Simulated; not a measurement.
## Run report: ZnO, band-structure calculation

ZnO (I4cm, 8 atoms in the cell), computed with DFT PBE, scalar-relativistic, plane waves, PAW, no spin polarisation.

The structure was made by a generator, so it may or may not be a known phase. Figures and captions count atoms from 1; the log counts them from 0 in places.

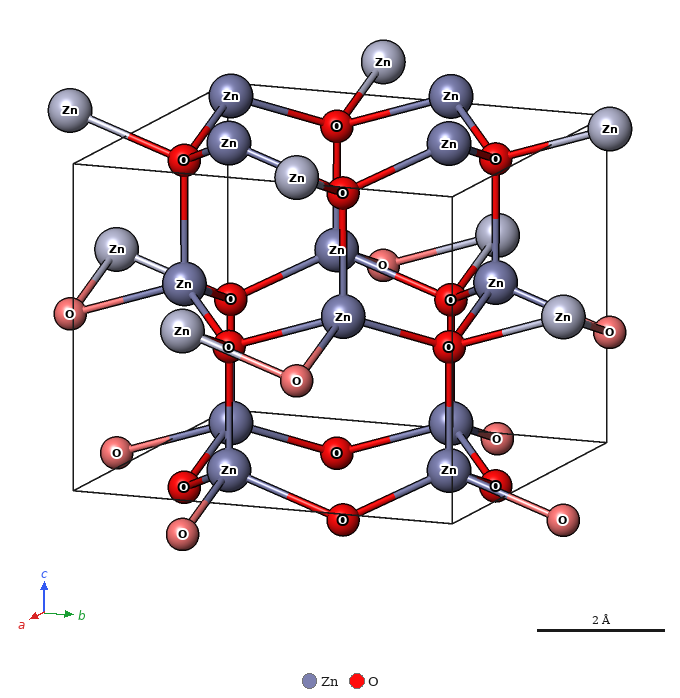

The structure (ball-and-stick view of the cell 2 times as large as that of the calculation, set on its symmetry axes, seen slightly off an axis; neighbours outside the cell are drawn fainter). Near neighbours in the crystal (not all of them lie inside the picture): Zn has 4 O at 1.93 to 2.05 Å; O has 4 Zn at 1.93 to 2.05 Å.

**Results in brief**

- outcome: converged
- space group (tolerance 0.01 Å): I4cm (108)
- electrons treated: 72
- free energy: −15546.8144 eV
- Fermi energy: 5.862 eV
- gap on the k-point mesh: 0.94 eV
- gap on the band path: 0.94 eV
- pressure: 0.00 GPa
- largest force (length of the vector): 0.001 eV/Å
- hardware: 1 thread of Arm Neoverse V2, 24 GiB of memory available, shared host
- wall time: 4.3 min
- peak memory: 0.77 GiB

**The input**
```yaml
crystal:
  lattice:
    - [-3.2312779625, 3.2312779625, 2.6430734491]
    - [3.2312779625, -3.2312779625, 2.6430734491]
    - [3.2312779625, 3.2312779625, -2.6430734491]
  atoms:
    - { symbol: Zn, position: [0.4104443209, 0.9104443209, 0.198398611] }
    - { symbol: Zn, position: [0.7120457099, 0.2120457099, 0.801601389] }
    - { symbol: Zn, position: [0.9104443209, 0.7120457099, 0.5] }
    - { symbol: Zn, position: [0.2120457099, 0.4104443209, 0.5] }
    - { symbol: O, position: [0.2886884924, 0.0895826064, 0.5] }
    - { symbol: O, position: [0.5895826064, 0.7886884924, 0.5] }
    - { symbol: O, position: [0.7886884924, 0.2886884924, 0.199105886] }
    - { symbol: O, position: [0.0895826064, 0.5895826064, 0.800894114] }
basis:
  ecutwfc: 420
kpoints:
  mp_grid: { grid: [8, 8, 8] }
  band_path:
    path:
      - [[0.0, 0.0, 0.0], [0.0, 0.0, 0.5], [-0.5, 0.5, 0.5], [0.0, 0.0, 0.0], [0.41726683, 0.41726683, -0.41726683]]
      - [[-0.41726683, 0.58273317, 0.41726683], [-0.5, 0.5, 0.5]]
      - [[0.0, 0.0, 0.5], [0.25, 0.25, 0.25], [0.0, 0.5, 0.0], [0.0, 0.0, 0.0]]
    npoints: 14
hamiltonian:
  xc: pbe
scf:
  occupations: { method: gaussian, width: 0.02 }
  n_extra_bands: 20
output:
  forces: true
  stress: true
  eigenvalues: true
  populations: true
  dos: { projected: true, de: 0.02, nscf_kmesh: { grid: [12, 12, 12] } }
  bader: true
  write_density: true
  write_potential: true
  elf: true
  volumetric_format: npy
```

Command:
```bash
dft run input.yaml --threads 1 --pin off --max-ram 2560MiB --backend cpu --events-out ev --progress --plain --runs-dir out
```

**The program's output**
```
scf.n_extra_bands = 20 over 36 filled bands (N_el = 72.0): the run solves 56 bands
Engine: dft, aarch64-unknown-linux-gnu
Pseudopotentials: kind: paw
Pseudopotential: Zn, paw, valence charge 12, recommended cutoff 420 eV (normal), Zn.paw
Pseudopotential: O, paw, valence charge 6, recommended cutoff 420 eV (normal), O.paw
Functional definition: PBE
  parameter kappa = 0.804
  parameter beta = 0.06672455060314922
  exchange = pbe_x(kappa = kappa, mu = beta*pi^2/3)
  correlation = pbe_c(beta = beta)
Crystal: 8 atoms, lattice volume = 110.387 Å³
Basis set: ecut = 420 eV, 2161 PW (Γ), exchange–correlation on 72×72×72 points (8 copies of the dense FFT grid, shifted against one another)
Bands: 56, of which v1, the nominal top of the filled ones, is band 36 counted from 1 (35 counted from 0)
Symmetry: 8 space group operations
Space group: I4cm (ITA 108), of the structure as read, at distance tolerance 4.8e-5 Å
k-points: 59 of 512 (time reversal used)
Non-local potential: Zn, projectors of the file, l = 0: 2, l = 1: 2, l = 2: 3, l = 3: 1
Non-local potential: O, projectors of the file, l = 0: 2, l = 1: 2, l = 2: 1
PAW form: soft (Blöchl's): semilocal exchange-correlation on the pseudo side does not see the compensation charge
PAW one-centre angular grid: Zn, 590 points (default); XC on 64 Gauss nodes
PAW one-centre angular grid: O, 110 points (default); XC on 64 Gauss nodes
Initial density: superposition of atomic densities (neutral atoms: chi_scale 0, normalization atom), corrected by the library's trained network
Initial wavefunctions: pseudopotential atomic-orbital guess
Functional: x = pbe(κ = 0.804, μ = 0.2195149727645171), c = pbe(β = 0.06672455060314922)
SCF iter   1: F=—  HF=-15546.812182 eV  |F-HF|=—  |Δ(HF+E_count)|=         —  Δρ=1.66e-3  dr2=1.41e-3  ethr=1.77e-3  ⟨swp⟩=6.0  Hψ=13830  notcnv=0  defer=327
preconditioner: auto → Resta (q_TF=auto, 2.541 Å⁻¹)  ε∞=4.5  [insulator: Δε(μ)=0.933 eV  Ē_g=16.042 eV  σ=0.020 eV  W_gap=1.00  n_scr=34 (ndim 8)  ℏωp=30.0 eV  f_vac=0.157  D(μ)=0.00/eV (n_scr^D=0)  ε∞_Penn≈4.5]
SCF iter   2: F=—  HF=-15546.814080 eV  |F-HF|=—  |Δ(HF+E_count)|=   1.90e-3  Δρ=7.18e-4  dr2=2.35e-4  ethr=1.95e-6  ⟨swp⟩=2.0  Hψ=6250  notcnv=0  defer=778
SCF iter   3: F=—  HF=-15546.814262 eV  |F-HF|=—  |Δ(HF+E_count)|=   1.82e-4  Δρ=4.01e-4  dr2=9.31e-5  ethr=3.27e-7  ⟨swp⟩=2.0  Hψ=4440  notcnv=0  defer=778
SCF iter   4: F=—  HF=-15546.814365 eV  |F-HF|=—  |Δ(HF+E_count)|=   1.03e-4  Δρ=7.68e-5  dr2=6.59e-6  ethr=1.29e-7  ⟨swp⟩=2.0  Hψ=4396  notcnv=0  defer=778
SCF iter   5: F=—  HF=-15546.814375 eV  |F-HF|=—  |Δ(HF+E_count)|=   9.84e-6  Δρ=3.06e-5  dr2=1.61e-6  ethr=9.15e-9  ⟨swp⟩=2.0  Hψ=4275  notcnv=0  defer=778
SCF iter   6: F=—  HF=-15546.814377 eV  |F-HF|=—  |Δ(HF+E_count)|=   2.11e-6  Δρ=3.01e-5  dr2=8.35e-7  ethr=2.23e-9  ⟨swp⟩=2.0  Hψ=4555  notcnv=0  defer=778
SCF iter   7: F=-15546.814377 eV  HF=-15546.814377 eV  |F-HF|=7.28e-8  |Δ(HF+E_count)|=   3.70e-8  Δρ=5.55e-6  dr2=5.44e-8  ethr=1.39e-10  ⟨swp⟩=14.2  Hψ=26736  notcnv=0
SCF 1 converged in 7 iterations: F = -15546.814377 eV  dr2 = 5.44e-8
  greatest PAW one-centre occupation: 0.988 electrons in one spin orbital (limit 2), on the Zn atom at site 0 (counted from 0), in its partial waves of l = 2
NSCF: frozen V_eff on 115 k-points
NSCF: frozen V_eff on 163 k-points
SCF converged after 7 iterations
Free energy (F): -15546.814377 eV
Harris-Foulkes:  -15546.814377 eV  (|F-HF|=7.28e-8)
Internal energy: -15546.814377 eV  (E = F + TS)
E sigma→0 (E₀):  -15546.814377 eV
Fermi energy:    5.862328 eV
--- Per-component energies (eV) ---
  E_band       = 8.772381
  E_kinetic    = 1219.707133
  E_local      = -9248.605540  (includes V_loc(G=0)·N_el)
  E_nonlocal   = 2669.630336
  E_hartree    = 3852.042191
  E_xc         = -838.416577
  E_vxc        = -577.586142  (∫ρ·V_xc dr)
  E_paw        = -7960.502339  (= ΣΔE_a)
  E_vpaw       = -1758.477483  (= ΣTr[D̂ρ^β])
  E_aug_tail   = 0.008248  (compensation charges beyond the density's cutoff)
  E_ewald      = -5240.677831
  E_smearing   = -0.000000  (= −TS)
  E_closure    = 0.000000  (closes the sum)
  Σ components = -15546.814377   (vs F -15546.814377, Δ=0.00e0)
--- Forces (eV/Å), atoms counted from 1 ---
  atom   1  Zn    -0.00058683    -0.00058683     0.00050281
  atom   2  Zn     0.00058683     0.00058683     0.00050281
  atom   3  Zn     0.00058683    -0.00058683     0.00050281
  atom   4  Zn    -0.00058683     0.00058683     0.00050281
  atom   5  O     -0.00019096     0.00019096    -0.00050197
  atom   6  O      0.00019096    -0.00019096    -0.00050197
  atom   7  O      0.00019096     0.00019096    -0.00050197
  atom   8  O     -0.00019096    -0.00019096    -0.00050197
  max |Σ_I F_I| component: 3.35e-6 eV/Å
--- Stress (GPa, compression-positive) ---
       -0.008415       0.000000       0.000000
        0.000000      -0.008415       0.000000
        0.000000      -0.000000       0.028997
  P = ⅓ Tr σ = 0.0041 GPa (0.041 kbar)
--- Band table (eV; the first three rows and the last of 59) ---
  k-point 0: bands = ["-12.3422", "-11.6145", "-11.3806", "-11.3806", "-0.7355", "-0.1769", "-0.1162", "-0.1162", "0.1436", "0.3200", "0.3274", "0.4358", "0.4358", "0.6424", "0.7474", "0.8197", "0.8197", "0.8616", "0.9528", "0.9528", "1.0289", "1.0376", "1.3981", "1.3981", "1.6047", "1.8176", "1.8176", "2.0173", "2.7734", "2.7734", "2.9929", "3.9910", "4.3725", "5.2998", "5.2998", "5.3947", "6.3299", "12.4612", "13.1673", "13.1673", "13.2662", "13.8792", "13.9628", "13.9628", "14.3738", "15.0741", "15.0741", "16.3328", "17.2376", "18.4034", "19.4337", "20.4455", "20.7931", "20.7931", "22.7170", "22.7170"]
  k-point 1: bands = ["-12.3147", "-11.6218", "-11.4039", "-11.3808", "-0.7096", "-0.2191", "-0.1091", "-0.0976", "0.1475", "0.2066", "0.2953", "0.4713", "0.4755", "0.5821", "0.7017", "0.7660", "0.8061", "0.8567", "0.9317", "1.0048", "1.0213", "1.0340", "1.3515", "1.4322", "1.6125", "1.8170", "1.8528", "2.1542", "2.7859", "2.7871", "3.2262", "4.0703", "4.2811", "4.9268", "5.2755", "5.3529", "6.7638", "12.5074", "12.5736", "12.9766", "13.1761", "13.4705", "14.0164", "14.4138", "15.0179", "15.0969", "15.1862", "16.3020", "17.2006", "18.5053", "19.4346", "19.8633", "20.9309", "20.9669", "22.5830", "22.7131"]
  k-point 2: bands = ["-12.2408", "-11.6379", "-11.4690", "-11.3814", "-0.6861", "-0.3388", "-0.0916", "-0.0516", "0.0724", "0.1553", "0.2446", "0.4673", "0.5117", "0.5312", "0.6363", "0.7493", "0.8046", "0.8634", "0.8911", "1.0097", "1.0186", "1.0404", "1.2935", "1.4690", "1.5864", "1.7996", "1.8962", "2.2676", "2.8699", "3.1982", "3.5279", "4.0247", "4.2807", "4.4010", "5.2030", "5.2279", "7.5244", "11.4919", "12.6009", "12.6409", "13.1968", "13.4321", "14.1771", "14.4287", "15.1849", "15.2271", "15.8791", "16.0213", "17.6638", "18.5680", "19.1047", "19.9323", "20.6987", "20.7554", "22.4643", "22.6813"]
  k-point 58: bands = ["-11.8013", "-11.6864", "-11.6305", "-11.6305", "-1.0349", "-0.4922", "0.0022", "0.0447", "0.0447", "0.1682", "0.2648", "0.2648", "0.3703", "0.5154", "0.5154", "0.7817", "0.8609", "0.8981", "0.9313", "1.0111", "1.0128", "1.0128", "1.1779", "1.1779", "1.4644", "1.9185", "2.4198", "2.6158", "2.6158", "3.6690", "3.8625", "4.3076", "4.3076", "4.5987", "4.5987", "5.1285", "10.6198", "10.6198", "10.6245", "11.5575", "11.8169", "13.4308", "14.9177", "15.2362", "15.2362", "16.2652", "16.9352", "17.1257", "17.7829", "17.7829", "18.3158", "19.9247", "19.9247", "21.3190", "22.2520", "22.2520"]
--- Löwdin populations: 8 sites ---
  site symbol       q [e]
     0     Zn     10.5826
     1     Zn     10.5826
     2     Zn     10.5826
     3     Zn     10.5826
     4      O      7.2450
     5      O      7.2450
     6      O      7.2450
     7      O      7.2450
  spilling = 0.009579 (of n_electrons = 72.000000)
--- Bader charges: 8 sites ---
  site symbol  charge [e]  shift [e]
     0     Zn      1.2137     0.0105
     1     Zn      1.2137     0.0105
     2     Zn      1.2137     0.0104
     3     Zn      1.2137     0.0104
     4      O     -1.2137     0.0104
     5      O     -1.2137     0.0104
     6      O     -1.2137     0.0105
     7      O     -1.2137     0.0105
  estimated error of the sums over rays = 2.8e-4 e
```

**File bader_charges.tsv**
```
# site	symbol	x_ang	y_ang	z_ang	partial_charge_e	electrons	volume_ang3	relative_density_drop	shared_charge_e	partial_wave_shift_e
# quadrature_error_electrons = 2.8e-4
0	Zn	2.2567	-0.9746	2.9668	1.21372	28.78628	12.48	-	1.21372	0.01046
1	Zn	0.9746	4.2058	0.3238	1.21374	28.78626	12.48	-	1.21374	0.01045
2	Zn	0.9746	2.2567	2.9668	1.21374	28.78626	12.48	-	1.21374	0.01045
3	Zn	2.2567	0.9746	0.3238	1.21373	28.78627	12.48	-	1.21373	0.01045
4	O	0.9723	2.2590	-0.3217	-1.21373	9.21373	14.86	-	-1.21373	0.01045
5	O	2.2590	0.9723	2.3213	-1.21374	9.21374	14.86	-	-1.21374	0.01045
6	O	-0.9723	2.2590	2.3213	-1.21373	9.21373	14.86	-	-1.21373	0.01045
7	O	4.2036	0.9723	-0.3217	-1.21373	9.21373	14.86	-	-1.21373	0.01045
```

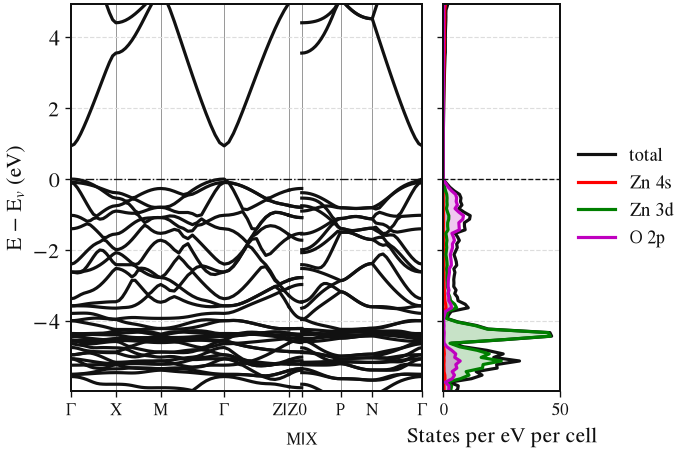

Band structure along Γ–X–M–Γ–Z|Z0–M|X–P–N–Γ and density of states (projected on Löwdin-orthogonalised atomic shells), with energies from the valence-band top. There is a gap of 0.94 eV on this path, direct, at Γ.

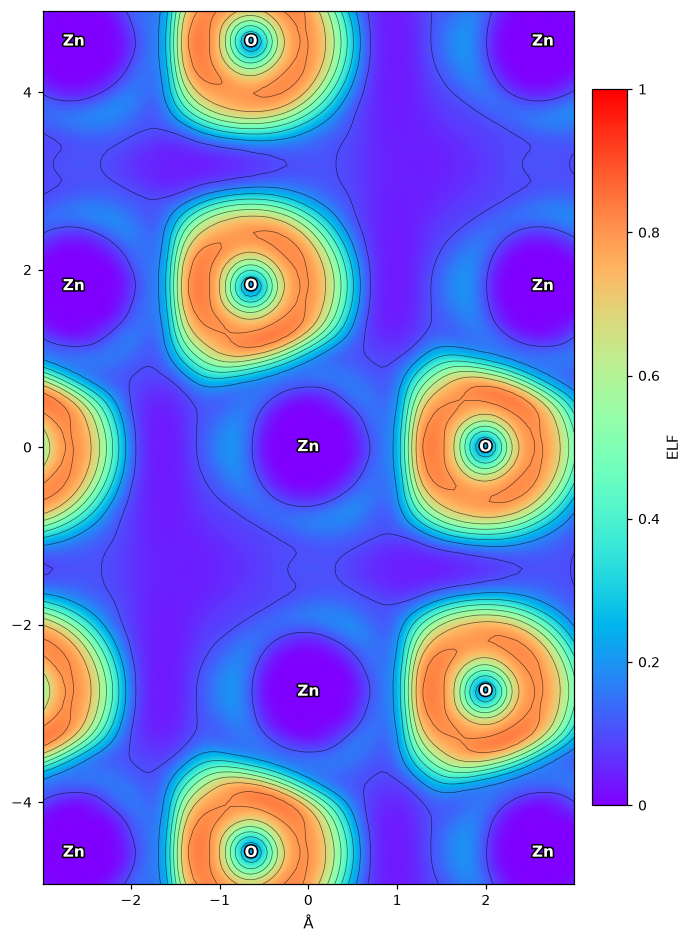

ELF on the (110) plane of the conventional cell. Atoms in the plane: Zn and O. Zn–O (1.93 Å): the ELF is about 0.30 at the midpoint. Zn–O (2.00 Å): the ELF is about 0.25 at the midpoint. In a PAW calculation such maps are meaningful between the atoms, not at the nuclei.

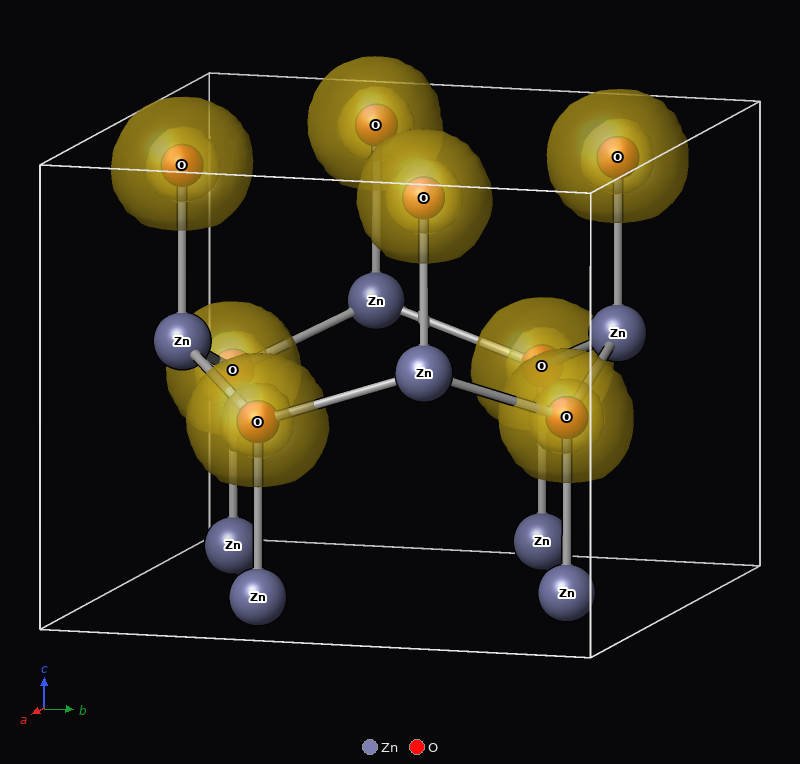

Isosurface of the electron localisation function at 0.75 (yellow), seen slightly off an axis. Only the valence region is drawn (cores and ρ < 0.01 e/Å³ removed). Sticks mark near contacts. The outline is the cell set on symmetry axes. Profiles from the grid: Zn–O (1.93 Å): the ELF is about 0.25 at the midpoint. Zn–O (2.00 Å): the ELF is about 0.25 at the midpoint.

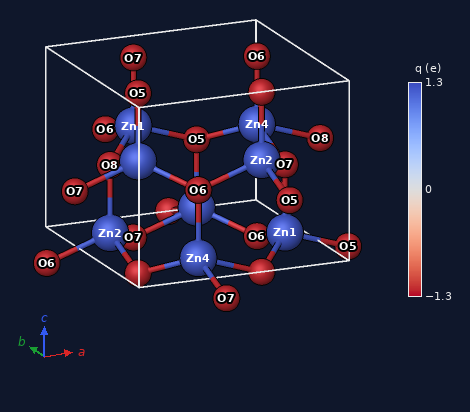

Bader charges, as the colour of each atom (ball-and-stick view of the cell 2 times as large as that of the calculation, set on its symmetry axes, seen slightly off an axis; bonded neighbours outside the cell are drawn too; atoms are numbered from 1 in the order of the input). By element: Zn +1.21 and O −1.21 e.
